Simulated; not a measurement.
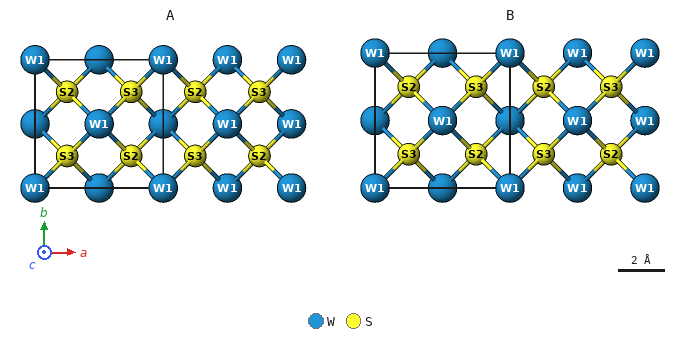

Two geometries of solid WS$_{2}$ (a generated structure, set up in Fm-3m), drawn at one scale. One is the start of a relaxation, the other its converged end. The picture is a ball-and-stick view of the conventional cell (4 times the calculation's cell), repeated 2 × 1 × 1 with one cell outlined, seen along the c axis. Lengths and directions refer to the drawn axes.

Computed with an electronic-structure code, DFT, PBE, PAW with the program's default frozen-core files, scalar-relativistic. (plane-wave cutoff 420 eV; k-point mesh 11 × 11 × 11; occupations fermi dirac; smearing width 0.08 eV; no spin polarisation; cell and atoms relaxed; force threshold 0.005 eV/Å; at most 80 steps)

Which geometry has the lower energy?

Structure B is the relaxed one. Case: cell and atoms relaxed from a first guess. Over 3 accepted moves (4 points after the start) the energy falls by 0.635 eV per cell of the calculation. All forces vanish by symmetry, so only the cell relaxes. The pressure goes from 32.44 to 0.02 GPa. At 1 point the geometry stayed and the basis and grid were re-selected for the new cell (energy shift of 1.8 meV per cell of the calculation at most each time). No atom moves by more than 0.005 Å relative to the cell. Cell: a = b = c 5.582 → 5.874 Å (+5.2 %). Volume +16.6 %. Near-neighbour distances that change, for instance: W1–S2 2.417 → 2.544 Å. The space group stays Fm-3m (No. 225).

Cost: the run behind this (3 atoms in its input) needed 6.3 s of wall time on one thread of Intel Xeon 6975P-C (Granite Rapids), with a peak memory of 0.41 GiB. Command: `dft run input.yaml --threads 1 --pin off --max-ram 3072MiB --backend cpu --events-out ev --progress --plain --runs-dir out`. The host was shared with other jobs. The program was a development build.
